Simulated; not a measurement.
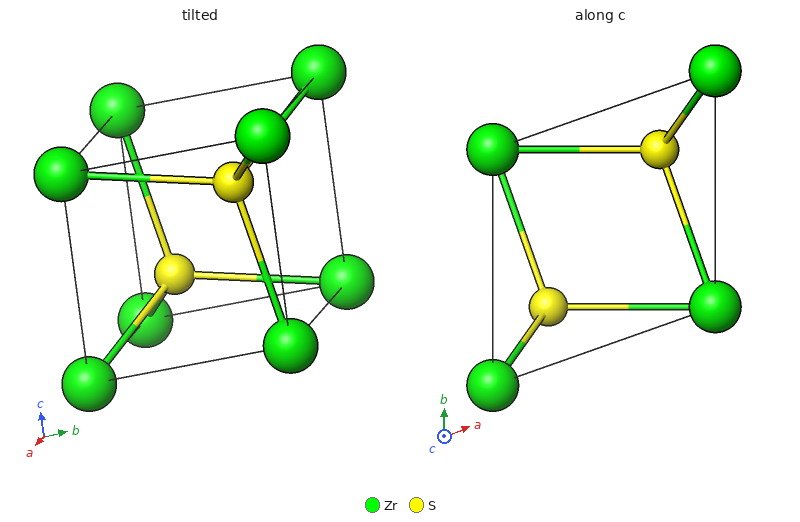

We look at a ball-and-stick model of the crystal slightly off an axis and along the c axis. The simulation cell is drawn as a box.

Full input:
```yaml
crystal:
  lattice:
    - [0.0, 3.1909316763, 3.1909316763]
    - [3.1909316763, 0.0, 3.1909316763]
    - [3.1909316763, 3.1909316763, 0.0]
  atoms:
    - { symbol: Zr, position: [0.0, 0.0, 0.0] }
    - { symbol: S, position: [0.25, 0.25, 0.25] }
    - { symbol: S, position: [0.75, 0.75, 0.75] }
kpoints:
  mp_grid: { grid: [8, 8, 8] }
  band_path:
    path:
      - [0.0, 0.0, 0.0]
      - [0.5, 0.0, 0.5]
      - [0.625, 0.25, 0.625]
      - [0.375, 0.375, 0.75]
      - [0.5, 0.5, 0.5]
      - [0.5, 0.25, 0.75]
      - [0.525, 0.05, 0.525]
      - [0.0, 0.5, 0.5]
    npoints: 1
hamiltonian:
  xc: r2scan
scf:
  occupations: { method: fermi_dirac, width: 0.02 }
  n_extra_bands: 4
output:
  forces: true
  stress: true
  eigenvalues: true
  write_density: true
  write_potential: true
  elf: true
  volumetric_format: npy
```
Run as:
```sh
dft run input.yaml --threads 2 --pin off --max-ram 2211MiB --backend cpu --events-out ev --progress --plain --runs-dir out
```

The numbers come from DFT, r2SCAN, plane waves, PAW, using a 500 eV plane-wave basis, 8×8×8 k-mesh, Fermi-Dirac smearing of 0.02 eV, no spin polarisation.

Does it come out as a metal, or with a gap?

A semiconductor at this level, with a gap of 0.27 eV, indirect; the smallest direct gap is 0.34 eV.

What is the pressure at this volume?

The computed pressure is -5.9 GPa (stretched: it would shrink).

The starting point was a structure type filled with these elements by a generator (whether the compound takes this form wasn't checked). The cell was then strained or its atoms displaced on purpose. It was run through an electronic-structure code as a DFT input.

At this level of theory the cell isn't at rest (stretched, at -6 GPa), so its distances can differ from those at equilibrium, the more so the softer the solid.

Run time: the r2SCAN single point behind this (3 atoms in its input) took 8.2 s of wall time on 2 threads (processor not recorded). The program was a development build.
